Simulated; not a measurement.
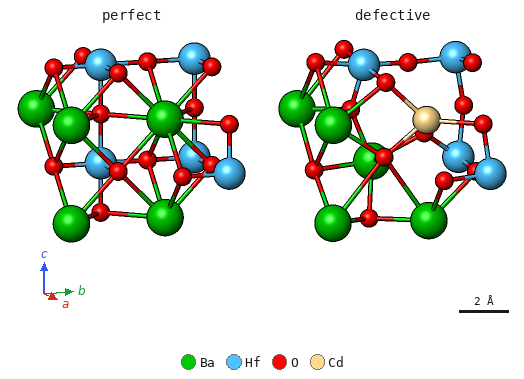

Left: perfect BaHfO3. Right: the same region with a pair of point defects, after relaxing the atoms in a supercell of 40 sites. Style: ball-and-stick. Shown: the atoms within 5.3 Å of one point, in a slice 5.0 Å thick across the line of sight, slightly off an axis.

Theory: DFT, PBEsol, PAW, plane waves. Settings: plane-wave cutoff 420 eV; k-point mesh 1 × 1 × 1; mesh shifted by (0.25, 0.25, 0.25); collinear spin. Fermi-Dirac smearing of 0.01 eV. The axes drawn are those of the host's conventional cell.

What kind of defect was made?

A barium atom is replaced by cadmium and a hafnium atom is replaced by barium, the two sites 3.6 Å apart.

The charge state of the cell is 0.

How does the lattice respond?

In the host the Ba atom has 12 O at 2.94 Å; the Cd atom ends with 4 O at 2.24 to 2.44 Å. In the host the Hf atom has 6 O at 2.08 Å; the Ba atom ends with 6 O at 2.35 to 2.56 Å. Of the host's atoms, an oxygen atom moves furthest from its site, by 1.39 Å. The Cd atom itself moves about 0.42 Å from where it was put, the exact value depending on how a shift of the host is counted. The Ba atom itself moves about 0.39 Å from where it was put, the exact value depending on how a shift of the host is counted. The cell's net moment is 2.00 μB.

Limits of the set-up: the periodic images lie only 8.3 Å apart, so the values are limited by the cell's size.

Run time: the PBEsol relaxation behind this (40 atoms in its input) needed 30 s of wall time on one NVIDIA GB200 GPU, with 8 threads of Arm Neoverse V2. Command: `dft run in.yaml --threads 8 --pin off --max-ram 118750MiB --runs-dir r --events-out ev --progress --plain --backend cuda --devices 0, --max-vram 170GiB`. The machine was shared, and the program was a development build.
